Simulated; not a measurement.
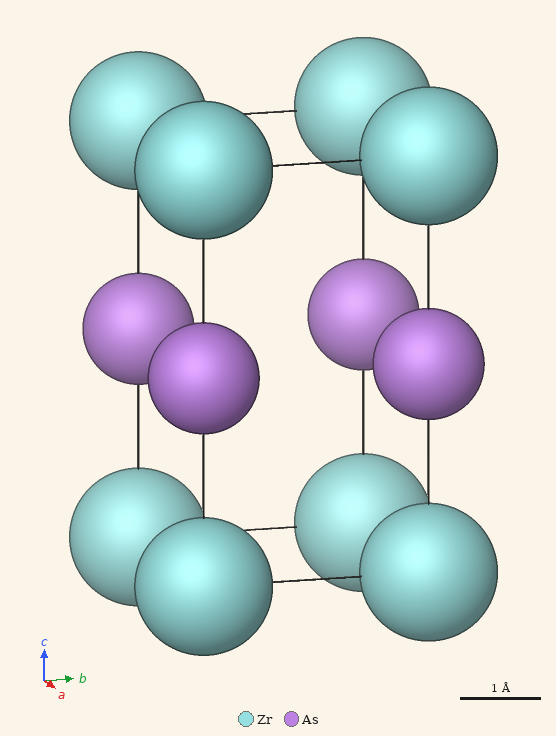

Crystal structure, spheres-only style, seen slightly off an axis. Thin lines show the conventional unit cell, with boundary atoms drawn in all their periodic places. Cell: a = 2.95 Å, b = 2.95 Å, c = 5.37 Å, α = 90.00°, β = 90.00°, γ = 90.00°.

The model was built from a random cell made by a generator, so it need not be a real form of the compound. Earlier steps of the study may have refined or changed the cell and positions. An electronic-structure calculation with the program was run on it.

> Summary of the structure:

The solid is ZrAs. It belongs to space group P4/mmm (No. 123) and has a primitive tetragonal lattice. There are 2 atoms in the cell: 1 Zr, 1 As. The coordination shell of Zr holds four Zr and two As in a distorted octahedral arrangement (about 2.9 Å to Zr, 2.7 Å to As). Each As atom has two Zr in a linear arrangement at about 2.7 Å around it.

The calculation used an electronic-structure code, DFT PBE, scalar-relativistic, plane waves, PAW, with wavefunction cutoff 420 eV, the zone sampled with 18×18×10 points, Gaussian smearing of 0.1 eV, no spin polarisation.

> Classify it as metallic or gapped, with the value.

A metal: bands cross the Fermi level.

> What does a Bader analysis give?

Zr +0.60 e; As -0.60 e.

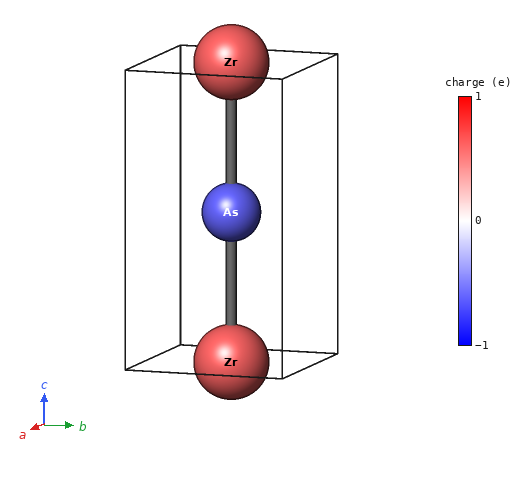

The atoms coloured by those charges. The run's cell of 2 atoms is drawn, so axes and origin can differ from the first picture.

> Has the structure come to rest?

Yes. All forces vanish to within 0.01 eV/Å. The pressure is 0.0 GPa, close to zero.

Timing: the PBE single point behind this (2 atoms in its input) took 63 s of wall time on one thread of Arm Neoverse N1, with a peak memory of 0.58 GiB. Command: `dft run input.yaml --threads 1 --pin off --max-ram 2048MiB --backend cpu --events-out ev --progress --plain --runs-dir out`. The host was shared, so the time is rough. The program was a development build.
